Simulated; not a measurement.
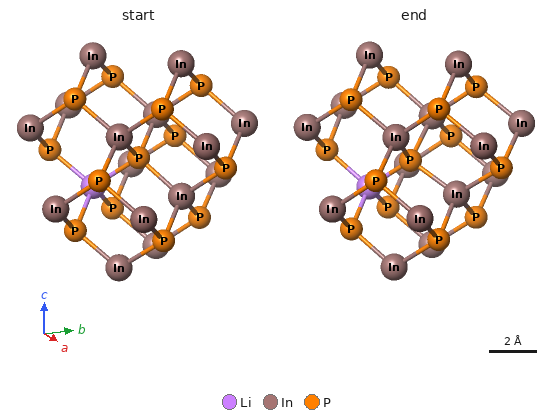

The structure of a defect cell of composition Li2In30P32 before (left) and after (right) a relaxation, at one scale.

The picture is a ball-and-stick view of the atoms within 5.0 Å of the atom that moves most (axes of the cell of the calculation (origin shifted)), seen slightly off an axis.

Level of theory: DFT, PBEsol, PAW, plane waves. (plane-wave cutoff 420 eV; k-point mesh 1 × 1 × 1; mesh shifted by (0.25, 0.25, 0.25); collinear spin; atoms relaxed in a fixed cell; force threshold 0.03 eV/Å; at most 80 steps)

What changed between the two?

Over 3 geometry steps the energy falls by 0.731 eV per cell of the calculation. Largest force component: 0.62 eV/Å at the start, 0.0079 eV/Å at the end. A P atom moves most: 0.23 Å along [−2 −3 −3]. By element the largest moves are P 0.23 Å, In 0.11 Å, Li 0.05 Å. The cell doesn't change. Some distances before and after: Li–P 2.581 → 2.400 Å, Li–P 2.618 → 2.460 Å, Li–P 2.547 → 2.460 Å, In–P 2.505 → 2.572 Å. Among the angles between lasting bonds that change: P–In–P 108.1° → 115.7°, In–P–In 111.4° → 104.6°, P–In–P 109.1° → 115.7°. The program noted that the starting moments weren't kept.

Run time: the PBEsol relaxation behind this (64 atoms in its input) took 5.3 s of wall time on one NVIDIA GB200 GPU, with 8 threads of Arm Neoverse V2. Launch command: `dft run in.yaml --threads 8 --pin off --max-ram 118750MiB --runs-dir r --events-out ev --progress --plain --backend cuda --devices 0, --max-vram 170GiB`. The host was shared with other jobs. The program was a development build.
